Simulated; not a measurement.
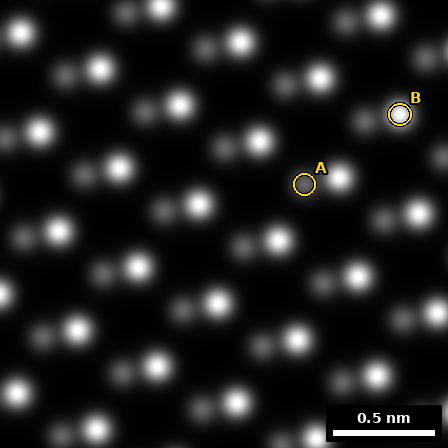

Z-contrast image of ThSb (F-43m, No. 216) along [110]. Simulation: incoherent imaging, intensity Z^1.7 per atom, probe width 1.15 Å, thin sample. The probe carries 25 % of its weight in a tail 2.5 times as wide. Structure: the geometry relaxed with the program, DFT r2SCAN, scalar-relativistic, plane waves, PAW; the starting structure was generated, so it need not be a known form of this composition.

```cif
data_structure
_symmetry_space_group_name_H-M 'P 1'
_symmetry_Int_Tables_number 1
_cell_length_a 7.0813
_cell_length_b 7.0813
_cell_length_c 7.0813
_cell_angle_alpha 90.000
_cell_angle_beta 90.000
_cell_angle_gamma 90.000
_cell_volume 355.10
loop_
_atom_site_label
_atom_site_type_symbol
_atom_site_fract_x
_atom_site_fract_y
_atom_site_fract_z
_atom_site_occupancy
Th1 Th 0.00000 0.00000 0.00000 1
Sb1 Sb 0.25000 0.25000 0.75000 1
Th2 Th 0.00000 0.50000 0.50000 1
Sb2 Sb 0.25000 0.75000 0.25000 1
Th3 Th 0.50000 0.00000 0.50000 1
Sb3 Sb 0.75000 0.25000 0.25000 1
Th4 Th 0.50000 0.50000 0.00000 1
Sb4 Sb 0.75000 0.75000 0.75000 1
```

### Assign the marked columns.

A: Sb (1 Sb per 5.01 Å along the beam; about 40 % of the brightest peak). B: Th (1 Th per 5.01 Å along the beam; the brightest kind). Brightness is counted from the darkest point of the image.

Timing: a run of the r2SCAN elastic-constant calculation behind this (2 atoms in its input) needed 2.4 min (wall time) on 2 threads (processor not recorded). The program was a development build.
